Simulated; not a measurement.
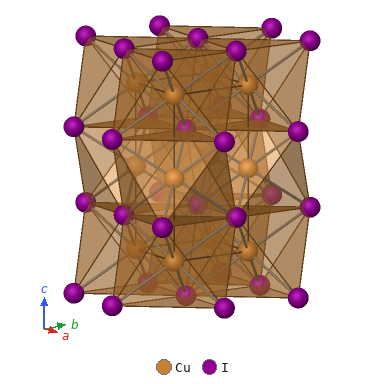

System: CuI, space group P6_3/mmc (No. 194) (cell built by us, not taken from a database). The picture shows the cell.

Structure:
```
CELL_PARAMETERS angstrom
4.11723 0.00000 0.00000
-2.05861 3.56562 0.00000
0.00000 0.00000 6.05152
ATOMIC_POSITIONS crystal
Cu 0.00000 0.00000 0.00000
Cu 0.00000 0.00000 0.50000
I 0.33333 0.66667 0.25000
I 0.66667 0.33333 0.75000
```

Calculation: Born effective charges by linear response at the zone centre, in units of the proton charge, Cartesian axes of the given cell; DFT, PBEsol, plane waves, PAW. Level: PBEsol, no spin polarisation.

- periodic directions: 3
- potentials: PAW
- wave cutoff: 420 eV
- k mesh: 6×6×4

Describe the result: the mean Born effective charge of each atom. The cases: Cu 1; Cu 2; I 1; I 2.

All are equal in size, 1.82 e, and the charges add up to 0.00 e. The diagonal components of each atom differ by at most 0.01 e.

| atom | mean Born effective charge (e) | Born charge xx (e) | Born charge zz (e) |
| --- | --- | --- | --- |
| Cu 1 | 1.82 | 1.815 | 1.828 |
| Cu 2 | 1.82 | 1.815 | 1.828 |
| I 1 | −1.82 | −1.815 | −1.828 |
| I 2 | −1.82 | −1.815 | −1.828 |

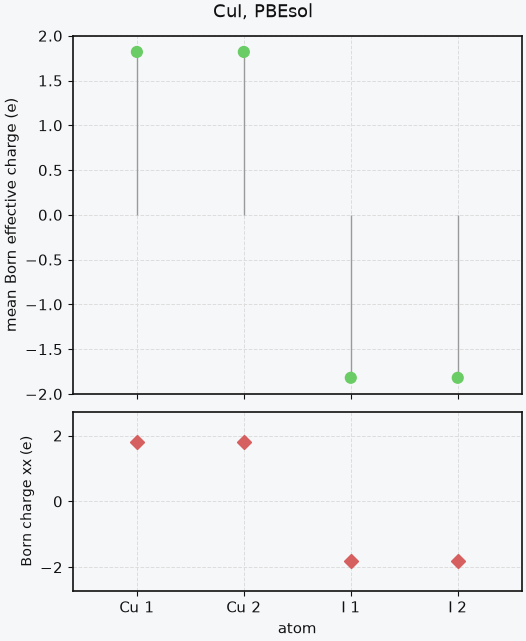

Limits of the calculation: response not fully shown to be converged on the k mesh.

Cost: a run of the PBEsol phonon calculation behind this took 6.3 min of wall time on 2 threads of Intel Xeon at 2.5 GHz (Skylake/Cascade Lake), with a peak memory of 1.8 GiB. Launch command: `dft run input.yaml --threads 2 --pin off --max-ram 2211MiB --backend cpu --events-out ev --progress --plain --runs-dir out`. The host was shared, so the time is rough. The program was a development build.
